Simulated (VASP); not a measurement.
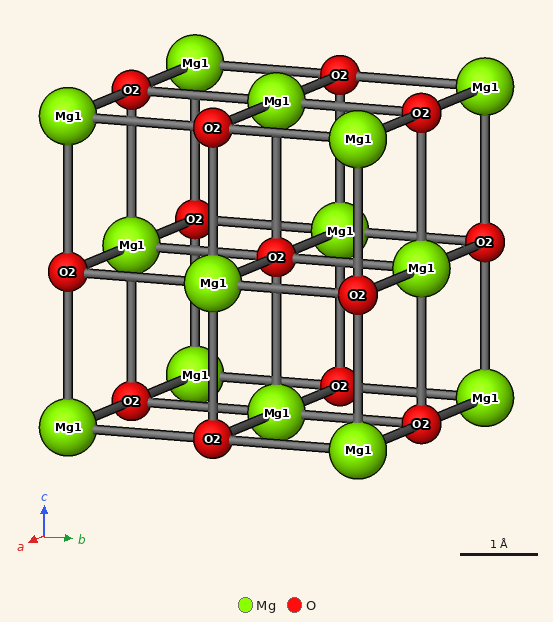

*The structure as given in the input (ball-and-stick view of the cell 4 times as large as that of the calculation, set on its symmetry axes, seen slightly off an axis; atoms are numbered from 1 in the order of the input).*

Near neighbours in the crystal (not all of them lie inside the picture): Mg has 6 O at 2.08 Å; O has 6 Mg at 2.08 Å.

Band-structure calculation, with input and output: MgO

System: MgO (2 atoms in the cell).
Method: DFT, r2SCAN, plane waves, PAW (VASP 6.6.1).

The structure was built on a prototype by a generator. The geometry comes from this level: r2SCAN (a point of a series of strains). It belongs to a series of runs on one base structure; here: hydrostatic strain -1.0%.

**OSZICAR**
```
N       E                     dE             d eps       ncg     rms          rms(c)
DAV:   1     0.923990798651E+01    0.92399E+01   -0.47879E+03  1162   0.677E+02
DAV:   2    -0.192008536611E+02   -0.28441E+02   -0.27591E+02  1177   0.144E+02
DAV:   3    -0.198163040969E+02   -0.61545E+00   -0.61511E+00  1270   0.182E+01
DAV:   4    -0.198178944522E+02   -0.15904E-02   -0.15903E-02  1109   0.108E+00
DAV:   5    -0.198179002389E+02   -0.57867E-05   -0.57867E-05  1220   0.637E-02    0.686E+00
DAV:   6    -0.160819554798E+02    0.37359E+01   -0.53186E+00  1070   0.128E+01    0.194E+00
DAV:   7    -0.161466588141E+02   -0.64703E-01   -0.24652E-01  1169   0.362E+00    0.144E+00
DAV:   8    -0.161587445149E+02   -0.12086E-01   -0.62093E-02  1067   0.238E+00    0.532E-01
DAV:   9    -0.161553437074E+02    0.34008E-02   -0.10481E-02  1112   0.681E-01    0.145E-01
DAV:  10    -0.161552374550E+02    0.10625E-03   -0.11421E-03  1133   0.244E-01    0.218E-02
DAV:  11    -0.161552552768E+02   -0.17822E-04   -0.10652E-05  1163   0.302E-02    0.626E-03
DAV:  12    -0.161552571487E+02   -0.18719E-05   -0.29978E-07  1163   0.389E-03    0.375E-03
DAV:  13    -0.161552568804E+02    0.26835E-06   -0.97685E-07  1112   0.661E-03    0.959E-05
DAV:  14    -0.161552566308E+02    0.24956E-06   -0.44923E-09   568   0.603E-04    0.990E-05
DAV:  15    -0.161552565577E+02    0.73137E-07   -0.64950E-10   571   0.159E-04
   1 F= -.16155257E+02 E0= -.16155257E+02  d E =-.196866E-53
       N       E                     dE             ncg
DAV:   1     0.805376430921E+03   -0.19300E+04      148
DAV:   2     0.631421968241E+03   -0.17395E+03      158
DAV:   3     0.628035717400E+03   -0.33863E+01      165
DAV:   4     0.628029521646E+03   -0.61958E-02      138
DAV:   5     0.628029498804E+03   -0.22842E-04      156
DAV:   6     0.628029498693E+03   -0.11107E-06      147
DAV:   7     0.628029498692E+03   -0.12128E-08      135
```

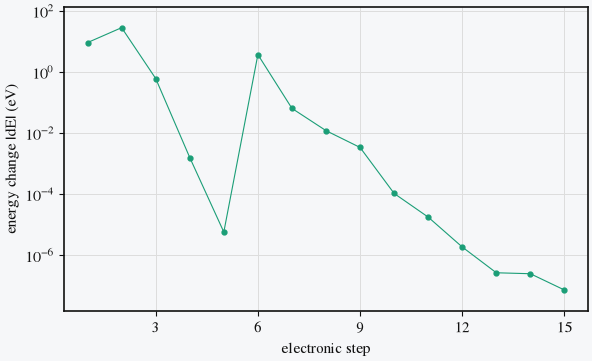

*Convergence of the self-consistent field: energy change |dE| against the electronic step.*

It takes 15 electronic steps. The density is held fixed in the first few steps, and dE rises again when its update begins.

**Parts of OUTCAR**
```
k-points           NKPTS =     47   k-points in BZ     NKDIM =     47   number of bands    NBANDS=     11

   NELECT =       8.0000    total number of electrons

   dimension x,y,z NGX =    24 NGY =   24 NGZ =   24
   dimension x,y,z NGXF=    48 NGYF=   48 NGZF=   48

  energy-cutoff  :      520.00
  volume of cell :       18.03
      direct lattice vectors                 reciprocal lattice vectors
     0.000000000  2.081145741  2.081145741    -0.240252276  0.240252276  0.240252276
     2.081145741  0.000000000  2.081145741     0.240252276 -0.240252276  0.240252276
     2.081145741  2.081145741  0.000000000     0.240252276  0.240252276 -0.240252276

 k-points in reciprocal lattice and weights: KPOINTS created by Atomic Simulation Env
   0.00000000  0.00000000  0.00000000       0.001
   0.10000000  0.00000000  0.00000000       0.008
   0.20000000  0.00000000  0.00000000       0.008
   0.30000000  0.00000000  0.00000000       0.008
   0.40000000  0.00000000  0.00000000       0.008
   0.50000000  0.00000000  0.00000000       0.004
   0.10000000  0.10000000  0.00000000       0.006
   0.20000000  0.10000000  0.00000000       0.024
   0.30000000  0.10000000  0.00000000       0.024
   0.40000000  0.10000000  0.00000000       0.024
   0.50000000  0.10000000  0.00000000       0.024
  -0.40000000  0.10000000  0.00000000       0.024
  -0.30000000  0.10000000  0.00000000       0.024
  -0.20000000  0.10000000  0.00000000       0.024
  -0.10000000  0.10000000  0.00000000       0.012
   0.20000000  0.20000000  0.00000000       0.006
   0.30000000  0.20000000  0.00000000       0.024
   0.40000000  0.20000000  0.00000000       0.024
   0.50000000  0.20000000  0.00000000       0.024
  -0.40000000  0.20000000  0.00000000       0.024
  -0.30000000  0.20000000  0.00000000       0.024
  -0.20000000  0.20000000  0.00000000       0.012
   0.30000000  0.30000000  0.00000000       0.006
   0.40000000  0.30000000  0.00000000       0.024
   0.50000000  0.30000000  0.00000000       0.024
  -0.40000000  0.30000000  0.00000000       0.024
  -0.30000000  0.30000000  0.00000000       0.012
   0.40000000  0.40000000  0.00000000       0.006
   0.50000000  0.40000000  0.00000000       0.024
  -0.40000000  0.40000000  0.00000000       0.012
   0.50000000  0.50000000  0.00000000       0.003
   0.30000000  0.20000000  0.10000000       0.024
   0.40000000  0.20000000  0.10000000       0.048
   0.50000000  0.20000000  0.10000000       0.048
  -0.40000000  0.20000000  0.10000000       0.024
   0.40000000  0.30000000  0.10000000       0.024
   0.50000000  0.30000000  0.10000000       0.048
  -0.40000000  0.30000000  0.10000000       0.048
  -0.30000000  0.30000000  0.10000000       0.048
  -0.20000000  0.30000000  0.10000000       0.024
   0.50000000  0.40000000  0.10000000       0.024
  -0.40000000  0.40000000  0.10000000       0.048
  -0.30000000  0.40000000  0.10000000       0.024
  -0.40000000  0.50000000  0.10000000       0.012
  -0.40000000  0.40000000  0.20000000       0.024
  -0.30000000  0.40000000  0.20000000       0.024
  -0.30000000  0.50000000  0.20000000       0.012

 E-fermi :   3.1489

 k-point     1 :       0.0000    0.0000    0.0000
  band No.  band energies     occupation
      1     -15.3440      2.00000
      2       3.0427      2.00000
      3       3.0427      2.00000
      4       3.0427      2.00000
      5       9.0157      0.00000
      6      20.0861      0.00000
      7      20.0861      0.00000
      8      20.0861      0.00000
      9      24.3350      0.00000
     10      26.1418      0.00000
     11      26.1418      0.00000

 k-point     2 :       0.1000    0.0000    0.0000
  band No.  band energies     occupation
      1     -15.2331      2.00000
      2       2.4044      2.00000
      3       2.9690      2.00000
      4       2.9690      2.00000
      5       9.6294      0.00000
      6      18.8346      0.00000
      7      20.3525      0.00000
      8      20.3525      0.00000
      9      25.4720      0.00000
     10      25.4720      0.00000
     11      26.0917      0.00000

 k-point     3 :       0.2000    0.0000    0.0000
  band No.  band energies     occupation
      1     -14.9292      2.00000
      2       1.0519      2.00000
      3       2.7820      2.00000
      4       2.7820      2.00000
      5      10.8388      0.00000
      6      17.3366      0.00000
      7      20.9143      0.00000
      8      20.9143      0.00000
      9      24.7907      0.00000
     10      24.7907      0.00000
     11      27.3650      0.00000

 k-point     4 :       0.3000    0.0000    0.0000
  band No.  band energies     occupation
      1     -14.5202      2.00000
      2      -0.3336      2.00000
      3       2.5620      2.00000
      4       2.5620      2.00000
      5      11.7601      0.00000
      6      16.7646      0.00000
      7      21.1246      0.00000
      8      21.1246      0.00000
      9      25.2649      0.00000
     10      25.2649      0.00000
     11      26.7934      0.00000

 k-point     5 :       0.4000    0.0000    0.0000
  band No.  band energies     occupation
      1     -14.1545      2.00000
      2      -1.3523      2.00000
      3       2.3921      2.00000
      4       2.3921      2.00000
      5      12.0579      0.00000
      6      17.0304      0.00000
      7      20.9501      0.00000
      8      20.9501      0.00000
      9      26.2045      0.00000
     10      26.6505      0.00000
     11      26.6505      0.00000

 [... the levels of 41 k-points are left out ...]

 k-point    47 :      -0.3000    0.5000    0.2000
  band No.  band energies     occupation
      1     -13.6920      2.00000
      2      -0.4343      2.00000
      3       0.4023      2.00000
      4       1.2375      2.00000
      5      15.2411      0.00000
      6      16.4925      0.00000
      7      16.6356      0.00000
      8      20.6458      0.00000
      9      25.7338      0.00000
     10      28.4045      0.00000
     11      31.3485      0.00000

  Total        0.4723484      0.4723484      0.4723484      0.0000000      0.0000000      0.0000000
  in kB       41.9793320     41.9793320     41.9793320      0.0000000      0.0000000      0.0000000
  external PRESSURE =      41.9793320 kB  Pullay stress =       0.0000000 kB

 POSITION                                       TOTAL-FORCE (eV/Angst)
 -----------------------------------------------------------------------------------
      0.00000      0.00000      0.00000         0.000000     -0.000000      0.000000
      2.08115      2.08115      2.08115        -0.000000      0.000000     -0.000000
 -----------------------------------------------------------------------------------
    total drift:                               -0.000000     -0.000000      0.000000

  FREE ENERGIE OF THE ION-ELECTRON SYSTEM (eV)
  ---------------------------------------------------
  free  energy   TOTEN  =       -16.1552565577 eV

  energy  without entropy=      -16.1552565577  energy(sigma->0) =      -16.15525656
```

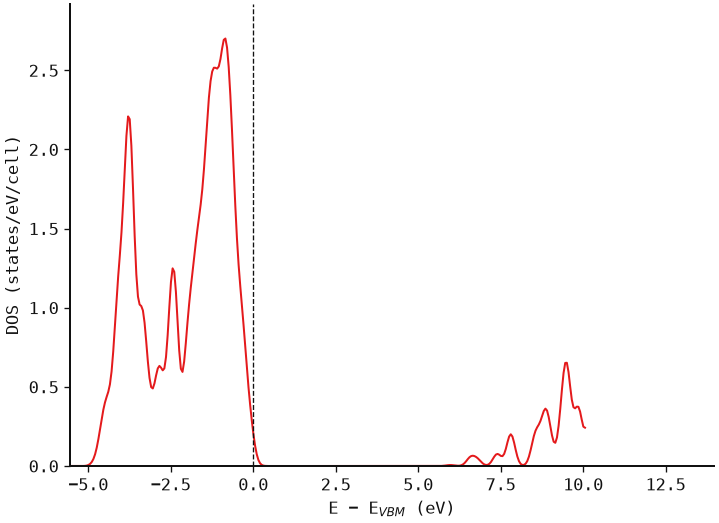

*Density of states (the curve is built from the levels of the k mesh with Gaussians 0.3 eV wide, which also blur the band edges), with energies from the valence-band top.*

There is a gap of 5.97 eV on the k-point mesh. Small ripples come from the finite k-point mesh.

This output came from the following input.

**INCAR**
```
ENCUT = 520.000000
SIGMA = 0.010000
EDIFF = 1.00e-07
ALGO = Normal
METAGGA = R2SCAN
PREC = Accurate
IBRION = -1
ISIF = 2
ISMEAR = 0
NBANDS = 11
NELM = 120
NSW = 0
LASPH = .TRUE.
LCHARG = .TRUE.
LELF = .TRUE.
LWAVE = .FALSE.
LREAL = .FALSE.
```

**KPOINTS**
```
KPOINTS created by Atomic Simulation Environment
0
Gamma
10 10 10
0 0 0
```

**KPOINTS_OPT**
```
special points
6
Reciprocal
0.0000000000 0.0000000000 0.0000000000 1
0.5000000000 0.0000000000 0.5000000000 1
0.6250000000 0.2500000000 0.6250000000 1
0.3750000000 0.3750000000 0.7500000000 1
0.5000000000 0.5000000000 0.5000000000 1
0.5000000000 0.2500000000 0.7500000000 1
```

**POSCAR**
```
Mg O
 1.0000000000000000
     0.0000000000000000    2.0811457412999999    2.0811457412999999
     2.0811457412999999    0.0000000000000000    2.0811457412999999
     2.0811457412999999    2.0811457412999999    0.0000000000000000
 Mg  O
   1   1
Cartesian
  0.0000000000000000  0.0000000000000000  0.0000000000000000
  2.0811457412999999  2.0811457412999999  2.0811457412999999
```

Launch command:
```bash
mpirun -np 1 vasp_std
```

**Key numbers**

| quantity | value |
| --- | --- |
| outcome | converged |
| space group (tolerance 0.01 Å) | Fm-3m (225) |
| electrons treated | 8 |
| free energy | −16.1553 eV |
| Fermi energy | 3.149 eV |
| band gap | 5.97 eV |
| pressure | 4.20 GPa |
| largest force (length of the vector) | under 0.001 eV/Å |
| hardware | 1 CPU thread, shared host |
| wall time | 31 s |
| peak memory | 0.16 GiB |

Hardware used: one MPI rank of Intel Xeon Platinum 8488C. The machine was shared with other jobs.
